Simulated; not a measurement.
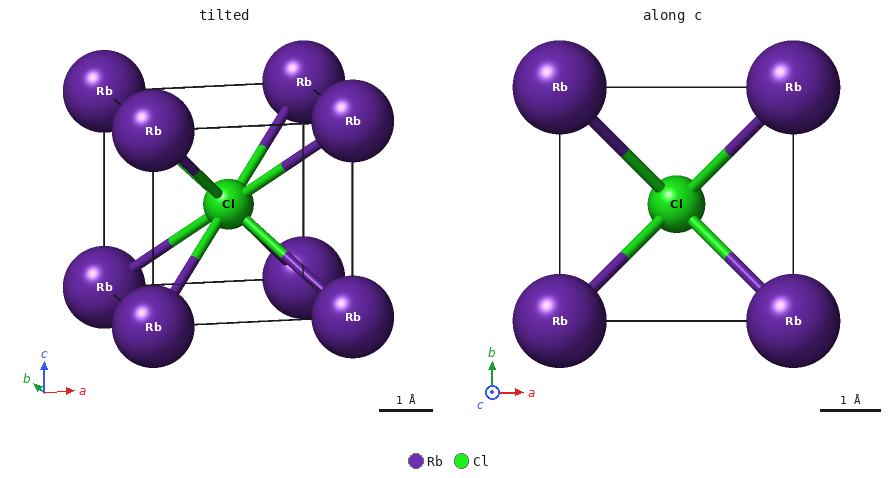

This ball-and-stick model is shown slightly off an axis and along the c axis. The conventional unit cell is outlined; an atom on or near a face, edge or corner is repeated at each equivalent position.

RbCl, space group P4/mmm (No. 123), a = 3.932 Å, b = 3.932 Å, c = 3.825 Å, α = 90.00°, β = 90.00°, γ = 90.00°. The model was built from a structure type filled with these elements by a generator (whether the compound takes this form wasn't checked). The cell was then strained or its atoms displaced on purpose. The program was used for an electronic-structure calculation on it.

This one geometry was computed with an electronic-structure code (DFT, plane waves, PAW) at three levels of theory: PBE, r2SCAN and HSE06. It was relaxed with r2SCAN and then strained.

How does the band gap change with the level of theory?

PBE: a gap of 5.02 eV, indirect; r2SCAN: a gap of 5.81 eV, indirect; HSE06: a gap of 6.37 eV, indirect.

Collect the results in a table.

| level | cutoff (eV) | k-mesh of the run's cell | gap (eV) | pressure (GPa) |
| --- | --- | --- | --- | --- |
| PBE | 420 | 6×6×6 | 5.02 | 1.6 |
| r2SCAN | 500 | 6×6×6 | 5.81 | 0.6 |
| HSE06 | 420 | 4×4×4 | 6.37 | 1.2 |

Gaps are taken on the k-mesh, the band path or extra points of each run.

Wall times with 2 atoms in the input: PBE single point, 0.79 s; r2SCAN single point, 1.9 s; HSE06 single point, 12 s. They ran on 4 threads (processor not recorded). This isn't a like-for-like benchmark. The program was a development build.
